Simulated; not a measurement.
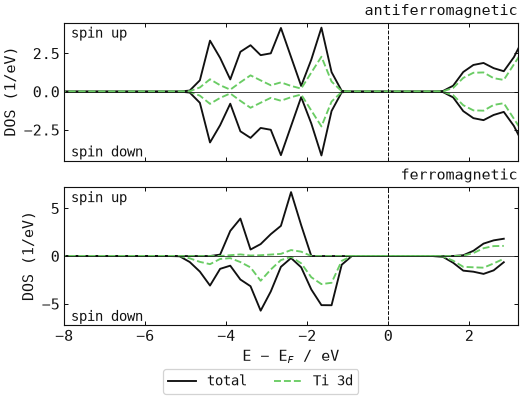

Spin-resolved densities of states of TiSe, space group F-43m (No. 216), 4 atoms in the cell, a structure borrowed from another compound, in two magnetic states on the same cell (spin down negative; each from its own Fermi level). Method: DFT with PBE, PAW plane waves, Ueff = 5.08 eV on Ti d, spin-polarised, 6×6×4 k mesh, Fermi-Dirac smearing of 0.019 eV.

Q: How does the magnetic order change the electronic structure?

A: Antiferromagnetic: net moment 0.0 μB, local moments 4.0 μB in all, gap 2.24 eV; ferromagnetic: net moment 4.0 μB, local moments 4.2 μB in all, gap 2.12 eV.

Q: Which of these states is lowest in energy?

A: The ferromagnetic one; the antiferromagnetic state lies 12 meV an atom higher. Other orders weren't compared here.

The structure was built from a prototype or by substitution, so it need not be a known phase.

Of two timed runs behind this (inputs of 4 atoms), the shorter took 52 s of wall time and the longer 65 s, on one thread (processor not recorded). The program was a development build.
